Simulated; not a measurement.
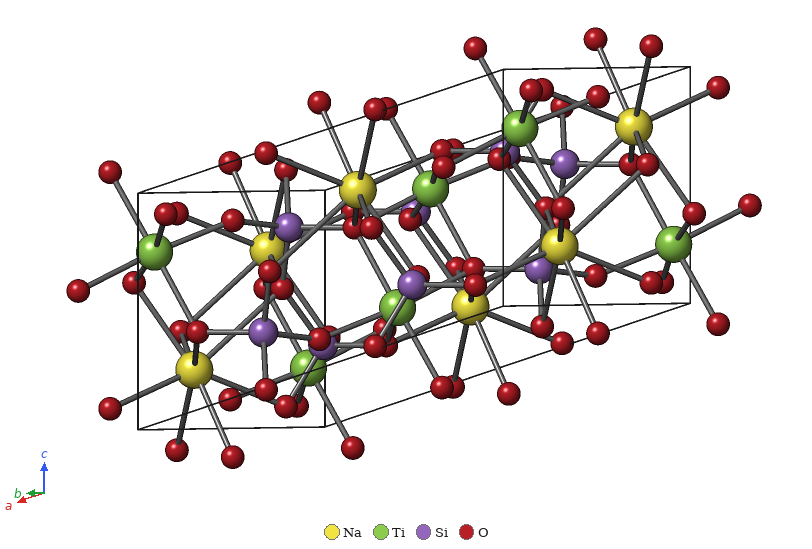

Drawn in the ball-and-stick manner and seen from a general direction. One conventional unit cell is framed, with atoms on its boundary repeated. Some atoms of the next cells are drawn as well.

The composition is NaTiSi₂O₆.

Question: What are the neighbours of Ti?

Answer: Six O in a distorted octahedral arrangement. Some metal-metal contacts may not be counted.

Question: Describe the environment of the Na atoms.

Answer: Eight O. Some metal-metal contacts may not be counted.

Question: Describe the connectivity.

Answer: The bonds build a three-dimensional framework.

The structure was taken from a measured structure from the Crystallography Open Database. Earlier steps of the study may have refined or changed the cell and positions. It was the input of a calculation with the program.

Run time: the run behind this (20 atoms in its input) took 1.7 min (wall time) on 4 threads of Intel Xeon Platinum 8375C (Ice Lake), with a peak memory of 1.8 GiB. The host was shared, and the program was a development build.
